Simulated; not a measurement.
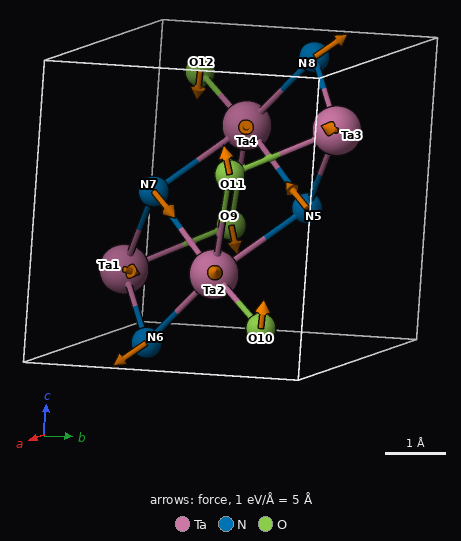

Starting geometry of solid TaNO (a generated structure, set up in P2_1/c) with the computed forces as orange arrows. The picture is a ball-and-stick view of the cell of the calculation, seen slightly off an axis.

Method: DFT, PBE, plane-wave PAW, default files, scalar-relativistic, frozen cores. Set-up: plane-wave cutoff 420 eV; k-point mesh 6 × 6 × 6; occupations fermi dirac; smearing width 0.02 eV; no spin polarisation; potentials kind: paw, frozen_core: stored; atoms relaxed in a fixed cell; force threshold 0.02 eV/Å; at most 60 steps.

Is this structure relaxed? If not, where do the atoms go?

Answer. It isn't relaxed: the largest force vector, on N atoms, is 0.14 eV/Å. The final displacements follow the starting forces only in part (cosine between the two patterns 0.55). The largest moves, 0.049 Å, are those of O9, O10, O11 and O12. O9 goes along [1 3 −3]. Largest moves by element: O 0.049 Å, N 0.017 Å, Ta 0.004 Å. The lattice vectors keep their values. Near-neighbour distances that change, for instance: Ta1–N8 2.152 → 2.138 Å, Ta1–N6 2.075 → 2.088 Å, Ta1–O12 2.132 → 2.144 Å, Ta1–O10 2.071 → 2.063 Å. The space group stays P2_1/c (No. 14). Over 4 accepted moves (5 points after the start) the energy falls by 10.9 meV per cell of the calculation. The largest force component goes from 0.11 to 0.018 eV/Å. 1 step only repeated the SCF at the same geometry.

Time and hardware: the run behind this (12 atoms in its input) took 22 s of wall time on 4 threads of Intel Xeon 6975P-C (Granite Rapids), with a peak memory of 0.9 GiB. The command was `dft run input.yaml --threads 4 --pin off --max-ram 8192MiB --backend cpu --events-out ev --progress --plain --runs-dir out`. The host was shared with other jobs. The program was a development build.
